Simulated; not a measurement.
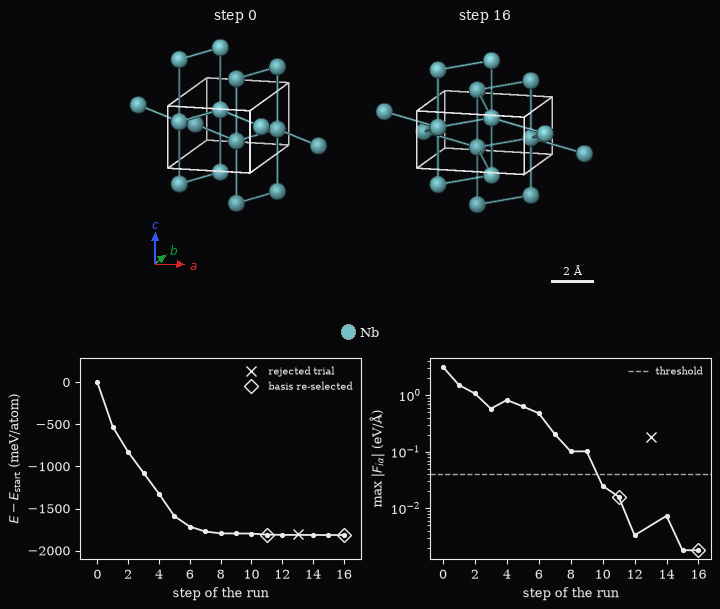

First and last geometry of a relaxation of a crystal of Nb (built on the N_62 type) (coarse preliminary run), with the history of the run. The picture is a ball-and-stick view of the cell of the calculation, seen slightly off an axis.

Case: N type (Pnma, No. 62).

Method: DFT PBE, scalar-relativistic, plane waves, PAW.

The input:
```yaml
crystal:
  lattice:
    - [4.0945540458, 0.0, 0.0]
    - [0.0, 6.7880446416, 0.0]
    - [0.0, 0.0, 3.0530250319]
  atoms:
    - { symbol: Nb, position: [0.0205, 0.25, 0.6348] }
    - { symbol: Nb, position: [0.9795, 0.75, 0.3652] }
    - { symbol: Nb, position: [0.4795, 0.75, 0.1348] }
    - { symbol: Nb, position: [0.5205, 0.25, 0.8652] }
basis:
  ecutwfc: 420
kpoints:
  mp_grid: { grid: [4, 4, 6] }
hamiltonian:
  xc: pbe
scf:
  occupations: { method: gaussian, width: 0.1 }
  lower_state_search: "off"
output:
  forces: true
  stress: true
  eigenvalues: true
relax:
  adjacent_minimum: "off"
  f_tol: 0.04
  max_steps: 70
  cell: { stress_tol: 0.4 }
```

Did the run converge, and what did it change?

It converged. The largest moves relative to the cell, 0.60 Å, are those of Nb1, Nb2, Nb3 and Nb4. Nb2 goes along −a. The volume changes by −13.5 %, with a 4.095 → 5.347 Å (+30.6 %), b 6.788 → 4.885 Å (−28.0 %), c 3.053 → 2.811 Å (−7.9 %). Some distances before and after: Nb1–Nb3 4.169 → 3.088 Å, Nb1–Nb4 2.165 → 2.743 Å, Nb1–Nb2 3.496 → 2.929 Å, Nb1–Nb4 (another image) 3.116 → 3.461 Å. Bond angles that change, for instance: Nb4–Nb1–Nb4 142.1° → 154.2°, Nb1–Nb1–Nb4 71.0° → 77.1°, Nb1–Nb1–Nb4 109.0° → 102.9°. The space group stays Pnma (No. 62). After 13 accepted moves (16 points after the start) the energy has fallen by 1815 meV per atom. Largest force component: 3.2 eV/Å at the start, 0.0018 eV/Å at the end. The pressure goes from 17.88 to 0.09 GPa. The line search rejected the trial step at point 13 of the run, counted from 0. At 2 points the geometry stayed and the basis and grid were re-selected for the new cell (energy shift of 13.0 meV per atom at most each time).

```csv
step,"E − E(0), meV/atom","largest force component, eV/Å","pressure, GPa","volume, Å³/atom",note
0,0.00,3.1781,17.88,21.214,
1,-528.73,1.5227,2.92,21.542,
2,-828.45,1.0763,1.13,20.646,
3,-1075.62,0.5798,0.32,19.885,
4,-1323.60,0.8239,0.52,19.189,
5,-1590.00,0.6367,2.19,18.468,
6,-1714.35,0.4815,4.40,18.022,
7,-1772.86,0.2061,-5.12,18.928,
8,-1795.44,0.1015,-1.87,18.464,
9,-1796.37,0.1021,0.41,18.237,
10,-1797.32,0.0250,0.16,18.258,
11,-1810.33,0.0161,1.22,18.258,"same geometry, new basis"
12,-1812.94,0.0033,0.71,18.296,
13,-1808.45,0.1852,-0.36,18.415,rejected
14,-1814.18,0.0074,0.39,18.325,
15,-1814.67,0.0018,0.09,18.354,
16,-1814.69,0.0018,0.09,18.354,"same geometry, new basis"
```

Limits of the set-up: the k-point mesh may be coarse for a cell with partly filled bands.

Timing: the PBE cell relaxation behind this (4 atoms in its input) took 89 s on one thread (processor not recorded). The program was a development build.
